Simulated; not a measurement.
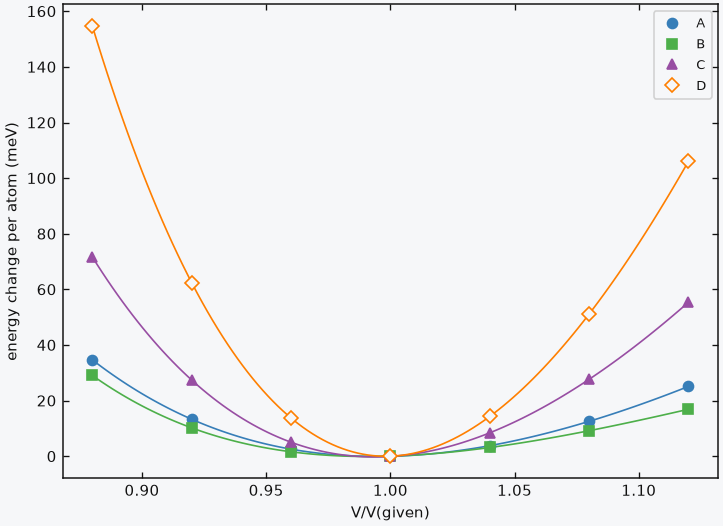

Plotted: energy change per atom against V/V(given), with one curve for each element, for Bi, Cd, Mn and Tl (all in space group Fm-3m (No. 225)). The labels are replaced by letters.

Method: plane-wave DFT, scalar-relativistic PAW made under PBE with cores redone for the functional, no dispersion; the given relaxed cell is scaled uniformly, energy at zero smearing counts from the unscaled cell, pressure at the given Fermi-Dirac smearing is positive in compression. Level: BLYP, no spin polarisation.

wave cutoff 420 eV; smearing width 0.1 eV.

**Which letter stands for which compound?**

A: Tl; B: Cd; C: Bi; D: Mn.

Limits of the calculation: held non-magnetic: a magnetic state may lie lower (Mn).

Run times: 28 timed runs behind this (BLYP equation of state) took 0.51 to 4.9 s of wall time each (median 1.1 s), on 2 threads of Arm Neoverse V1 or Arm Neoverse V2 (where recorded). Some hosts were shared with other jobs. The program was a development build.
